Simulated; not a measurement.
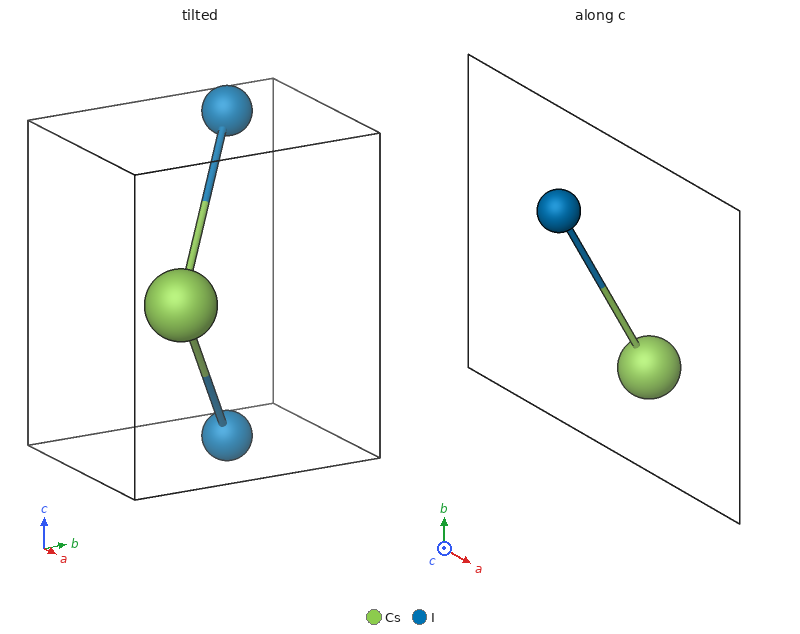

Ball-and-stick representation of a periodic structure, projected slightly off an axis and along the c axis. The wireframe shows the conventional unit cell. Cell: a = 5.34 Å, b = 5.34 Å, c = 4.87 Å, α = 90.00°, β = 90.00°, γ = 120.00°.

The structure comes from a structure type filled with these elements by a generator (whether the compound takes this form wasn't checked). Earlier steps of the study may have refined or changed the cell and positions. It was run through an electronic-structure code as a DFT input.

Question: Summary of the structure:

Answer: The stoichiometry is CsI. The space group is P-6m2 (No. 187); the lattice is primitive hexagonal. The arrangement is known as tungsten carbide (WC) type. One cell contains 1 Cs, 1 I, 2 atoms in all. The Cs atoms are each bonded to six I in a trigonal prismatic arrangement at about 3.9 Å. Each I atom has six Cs in a trigonal prismatic arrangement at about 3.9 Å around it. The bonds build a three-dimensional framework.

Calculation details: DFT PBE, scalar-relativistic, plane waves, PAW; a kinetic-energy cutoff of 420 eV, k-points on a 6×6×6 grid, Gaussian smearing of 0.02 eV, no spin polarisation.

Question: What is the electronic character?

Answer: An insulator at this level, with a gap of 3.63 eV, direct.

Question: What are the atomic charges by Bader's partition?

Answer: Cs +0.81 e; I -0.81 e.

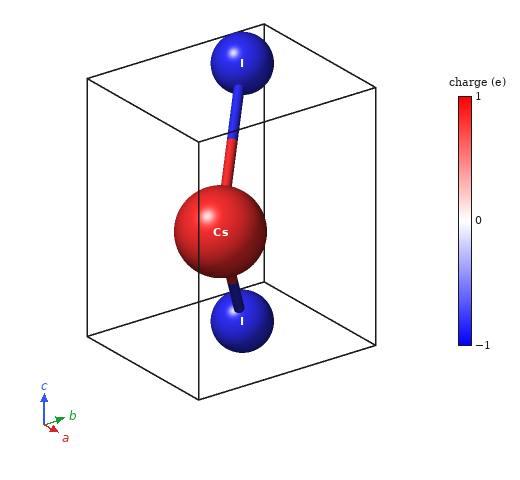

The atoms coloured by those charges. The run's cell of 2 atoms is drawn.

Question: Does the calculation find this structure at rest?

Answer: Yes. All forces vanish to within 0.01 eV/Å. The pressure is 0.0 GPa, close to zero.

Cost: the PBE single point behind this (2 atoms in its input) took 18 s on one thread of Intel Xeon 6975P-C (Granite Rapids), with a peak memory of 0.48 GiB. Command: `dft run input.yaml --threads 1 --pin off --max-ram 3072MiB --backend cpu --events-out ev --progress --plain --runs-dir out`. The host was shared, so the time is rough. The program was a development build.
